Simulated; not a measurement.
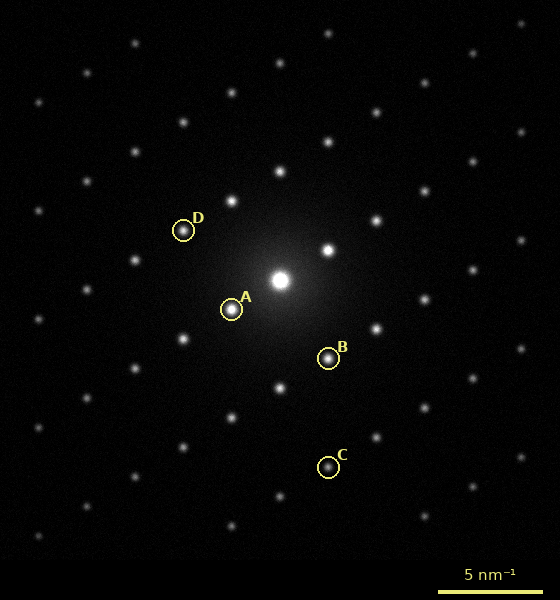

The pattern is a kinematic simulation for 100 kV electrons (no multiple scattering; isotropic B = 0.3 Å²). The zone axis points towards the electron source and the pattern is seen from the source side.

Ba, space group Fm-3m (No. 225), a = 6.348 Å. Structure: the input geometry of an electronic-structure calculation (not necessarily at equilibrium); the starting structure was generated, so it need not be a known form of this composition.

Spot A is indexed -1 1 1 and spot B 0 -2 2.

Q: What are the indices of the remaining marked spots?

A: C = A + 2B = -1 -3 5 (d = 1.073 Å). D = A − B = -1 3 -1 (d = 1.914 Å).

Q: Find the zone axis.

A: The cross product of A and B is parallel to [211]; every spot obeys hu + kv + lw = 0.

The PBE single point behind this took 7.7 s of wall time on 2 threads (processor not recorded). The program was a development build.
